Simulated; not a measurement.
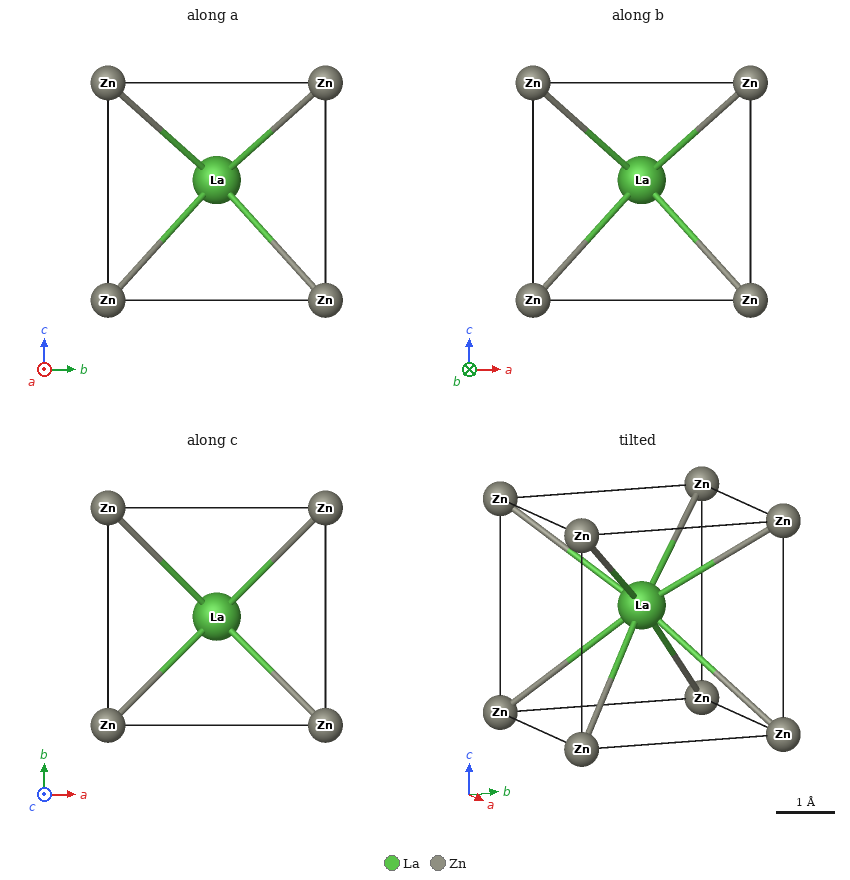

View along the a axis, along the b axis, along the c axis and slightly off an axis, drawn as a ball-and-stick model. The conventional unit cell is outlined; an atom on or near a face, edge or corner is repeated at each equivalent position.

Lattice parameters: a = 3.762 Å, b = 3.762 Å, c = 3.762 Å, α = 90.00°, β = 90.00°, γ = 90.00°.

> Express the structure as a table of Wyckoff sites, with free fractional coordinates to two decimals.

Space group P4mm (No. 99).
```csv
atom,site,x,y,z
La,1b,0.50,0.50,0.55
Zn,1a,0.00,0.00,0.00
```

The initial geometry was a structure type known for this compound. The cell was then strained or its atoms displaced on purpose. It was the input of a calculation with the program.

The PBE single point behind this (2 atoms in its input) needed 6 s on 2 threads of Arm Neoverse V1, with a peak memory of 0.43 GiB. The host was shared, and the program was a development build.
